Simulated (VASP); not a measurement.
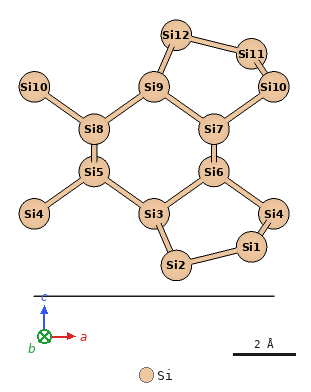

This is the input geometry for a relaxation of a slab of composition Si. The picture is a ball-and-stick view of the cell of the calculation, outlined in the plane, without the vacuum, seen along the b axis.

The run lets the atoms move in a fixed cell.

These are results of Kohn-Sham DFT of a periodic cell, PBE, VASP PAW PBE potentials, recommended (VASP), not measurements.

Input
```
SYSTEM = Si
PREC = Accurate ; ENCUT = 520
EDIFF = 1E-6 ; ISMEAR = 0
SIGMA = 0.03 ; LREAL = .FALSE.
LASPH = .TRUE. ; NELM = 120
ALGO = Normal ; ISIF = 2
LWAVE = .FALSE. ; LCHARG = .FALSE.
LDIPOL = .TRUE. ; IDIPOL = 3
DIPOL = 0.5 0.5 0.500 ; GGA = PE
IBRION = 2 ; NSW = 90
EDIFFG = -0.01 ; ISYM = 0
KPAR = 4
```

Run as
```bash
cat potpaw_PBE.64/Si/POTCAR > POTCAR
mpirun -np 4 vasp_std > vasp.out
```

The structure:
```xyz
12
Lattice="7.7338 0.0000 0.0000 0.0000 3.8669 0.0000 0.0000 0.0000 21.4358" Properties=species:S:1:pos:R:3 pbc="T T T"
Si    7.0138    0.0000    7.6000
Si    4.5869    0.0000    7.0000
Si    3.8669    1.9334    8.6672
Si    0.0000    1.9334    8.6672
Si    1.9334    1.9334   10.0343
Si    5.8003    1.9334   10.0343
Si    5.8003    0.0000   11.4015
Si    1.9334    0.0000   11.4015
Si    3.8669    0.0000   12.7686
Si    0.0000    0.0000   12.7686
Si    7.0138    1.9334   13.8358
Si    4.5869    1.9334   14.4358
```

> Where does the relaxation end?

The largest moves relative to the structure's centre, 0.53 Å, are those of Si1 and Si11. Si11 goes at 41° to the normal (−c side). The cell stays as it was. Some distances before and after: Si1–Si6 3.337 → 2.936 Å, Si2–Si3 2.653 → 2.408 Å, Si11–Si12 2.500 → 2.344 Å, Si3–Si5 2.368 → 2.416 Å. Bond angles that change, for instance: Si7–Si10–Si11 90.7° → 76.3°, Si12–Si9–Si12 93.6° → 106.8°, Si10–Si11–Si12 114.3° → 123.7°. The energy falls by 1.260 eV per cell of the calculation in 26 geometry steps. Largest force component: 1.1 eV/Å at the start, 0.0093 eV/Å at the end.

Step by step:

```csv
step,"E − E(0), meV/atom","largest force component, eV/Å"
0,0.00,1.1106
1,-27.26,0.8986
2,-51.10,1.2009
3,-54.39,1.0134
4,-71.41,0.5834
5,-72.93,0.7270
6,-80.99,0.4249
7,-83.60,0.4446
8,-88.98,0.4507
9,-98.96,0.4343
10,-103.33,0.2057
11,-103.33,0.2016
12,-104.25,0.1054
13,-104.30,0.1269
14,-104.68,0.0530
15,-104.70,0.0542
16,-104.80,0.0321
17,-104.81,0.0377
18,-104.88,0.0272
19,-104.90,0.0393
20,-104.94,0.0286
21,-104.94,0.0336
22,-104.97,0.0207
23,-104.98,0.0263
24,-104.99,0.0183
25,-104.99,0.0170
26,-105.00,0.0093
```

After the run, drawn alike:

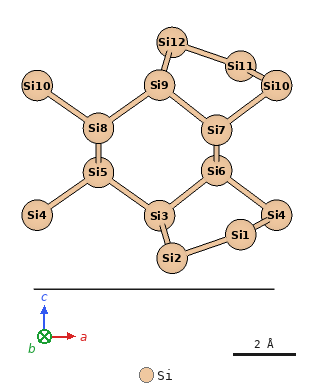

Cost: the PBE relaxation behind this (12 atoms in its input) needed 25 min on 4 MPI ranks of Intel Xeon Platinum 8559C (Emerald Rapids). The host was shared, so the time is rough.
